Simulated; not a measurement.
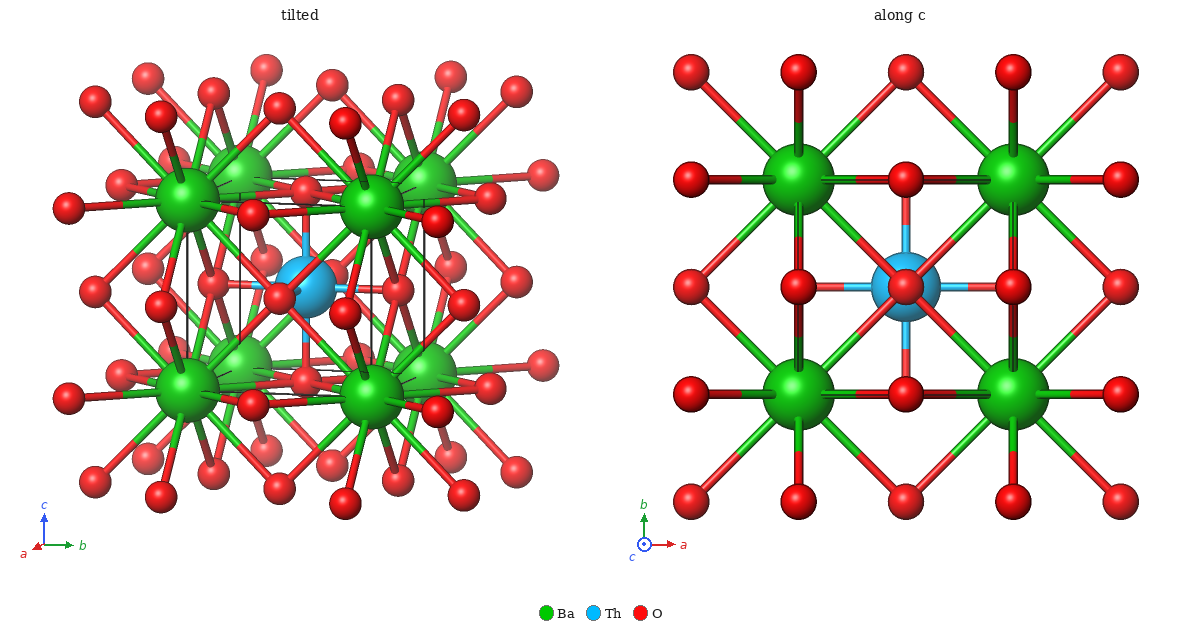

The image is a ball-and-stick drawing of a crystal, viewed slightly off an axis and along the c axis. The edges of the conventional unit cell are marked. Some neighbours outside the box are added.

Size of the cell: a = 4.61 Å, b = 4.61 Å, c = 4.61 Å, α = 90.00°, β = 90.00°, γ = 90.00°.

The composition is BaThO3.

**Determine the space group.**

Pm-3m (No. 221), with Ba on 1a, Th on 1b and O on 3c.

**Which prototype does it follow?**

Cubic perovskite.

**Give the coordination environment of Th.**

Six O in an octahedral arrangement at about 2.3 Å.

**Does the bonding give isolated units, chains, sheets or a framework?**

The bonds build a three-dimensional framework.

It goes back to a structure type known for this compound. Earlier steps of the study may have refined or changed the cell and positions. An electronic-structure calculation with the program was run on it.

At this level of theory the cell isn't at rest (stretched, at -5 GPa), so its distances can differ from those at equilibrium, the more so the softer the solid.

The PBEsol single point behind this (5 atoms in its input) took 0.61 s of wall time on 8 threads of Arm Neoverse V2. Command: `dft run input.yaml --threads 8 --pin off --max-ram 12288MiB --backend cpu --events-out ev --progress --plain --runs-dir out`. The host was shared, so the time is rough. The program was a development build.
